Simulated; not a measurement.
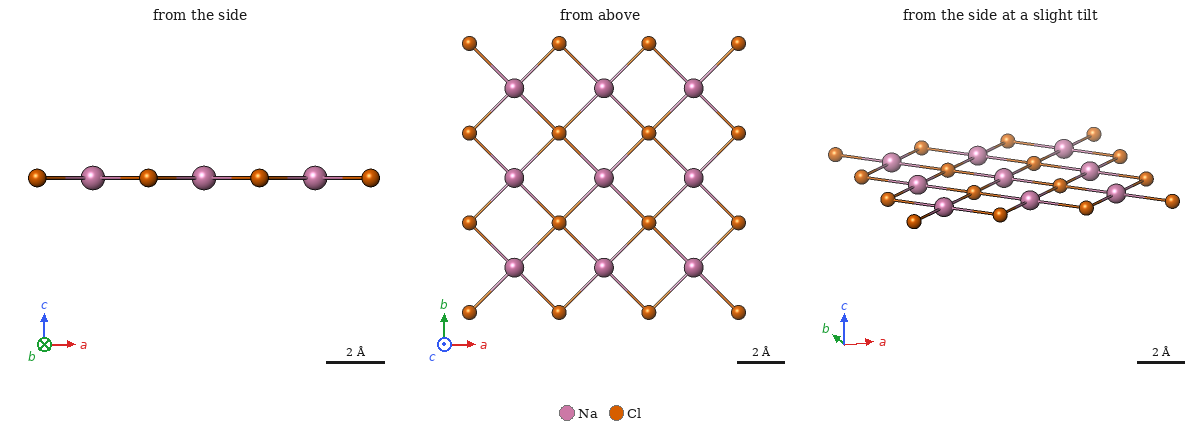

A ball-and-stick picture of a periodic sheet, seen from the side, from above and from the side at a slight tilt. The surface normal points up in side views; the vacuum is left out. 3×3 cells are drawn in the plane, with atoms at the edges repeated.

The cell holds 1 Na, 1 Cl.

Give the termination of both faces.

Answer. The top face ends in Cl and Na, the bottom face in Cl and Na. The two faces are alike.

How far apart are the outermost atoms along the normal?

Answer. About 0.0 Å from the lowest to the highest atom.

How is it built?

Answer. Each Na has four Cl in a square planar arrangement at about 2.7 Å. Cl is linked to four Na in a square planar arrangement at about 2.7 Å. The contacts within bonding distance build NaCl layers parallel to the surface.

The structure comes from a random cell made by a generator, so it need not be a real form of the compound. Relaxation method: DFT PBE, scalar-relativistic, plane waves, PAW.

The PBE cell relaxation behind this (2 atoms in its input) took 3 s (wall time) on one thread of Intel Xeon Platinum 8488C (Sapphire Rapids), with a peak memory of 0.48 GiB. The host was shared, and the program was a development build.
